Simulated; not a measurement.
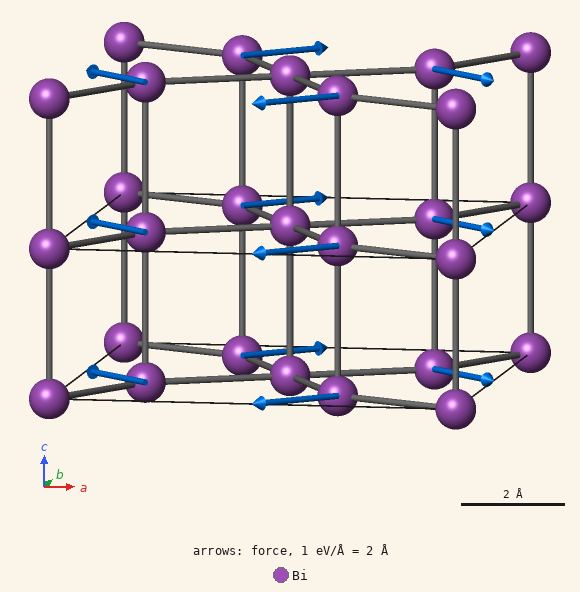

Starting geometry of a crystal of Bi (a generated structure, set up in P4/mbm) (coarse preliminary run) with the computed forces as blue arrows. Style: ball-and-stick. Shown: the cell of the calculation, repeated 1 × 1 × 2 with one cell outlined, slightly off an axis.

The calculation used DFT PBE, scalar-relativistic, plane waves, PAW.

Input file:
```yaml
crystal:
  lattice:
    - [8.05082429, 0.0, 0.0]
    - [0.0, 8.05082429, 0.0]
    - [0.0, 0.0, 2.95211243]
  atoms:
    - { symbol: Bi, position: [0.17679539, 0.32320461, 0.0] }
    - { symbol: Bi, position: [0.32320461, 0.82320461, 0.0] }
    - { symbol: Bi, position: [0.82320461, 0.67679539, 0.0] }
    - { symbol: Bi, position: [0.67679539, 0.17679539, 0.0] }
    - { symbol: Bi, position: [0.0, 0.0, 0.0] }
    - { symbol: Bi, position: [0.5, 0.5, 0.0] }
basis:
  ecutwfc: 420
kpoints:
  mp_grid: { grid: [2, 2, 6] }
hamiltonian:
  xc: pbe
scf:
  occupations: { method: gaussian, width: 0.1 }
  lower_state_search: "off"
output:
  forces: true
  stress: true
  eigenvalues: true
relax:
  adjacent_minimum: "off"
  f_tol: 0.04
  max_steps: 70
  cell: { stress_tol: 0.4 }
```

Command:
```bash
dft run input.yaml --threads 1 --pin off --max-ram 2560MiB --backend cpu --events-out ev --progress --plain --runs-dir out
```

Is this structure relaxed? If not, where do the atoms go?

Answer. It isn't relaxed: the largest force vector, on Bi atoms, is 1.02 eV/Å. The atoms end up moving mostly along the starting forces (cosine between the two patterns 1.00). The largest moves relative to the cell, 0.53 Å, are those of Bi1, Bi2, Bi3 and Bi4. Bi3 goes along [1 −1 0]. The volume changes by +19.3 %, with a = b 8.051 → 8.379 Å (+4.1 %), c 2.952 → 3.250 Å (+10.1 %). Near-neighbour distances that change, for instance: Bi1–Bi3 4.026 → 3.127 Å, Bi1–Bi5 2.966 → 3.276 Å, Bi1–Bi1 2.952 → 3.250 Å. Bond angles that change, for instance: Bi5–Bi2–Bi6 147.4° → 129.4°. The space group stays P4/mbm (No. 127). The energy falls by 3.005 eV per cell of the calculation in 5 accepted moves (8 points after the start). The largest force component goes from 0.72 to 0.0041 eV/Å. The pressure goes from 14.50 to 0.12 GPa. The line search rejected the trial step at point 4 of the run, counted from 0. At 2 points the geometry stayed and the basis and grid were re-selected for the new cell (energy shift of 8.0 meV per cell of the calculation at most each time).

Limits of the set-up: the k-point mesh may be coarse for a cell with partly filled bands.

The PBE cell relaxation behind this (6 atoms in its input) needed 91 s (wall time) on one thread of Arm Neoverse V1, with a peak memory of 0.48 GiB. The host was shared, and the program was a development build.
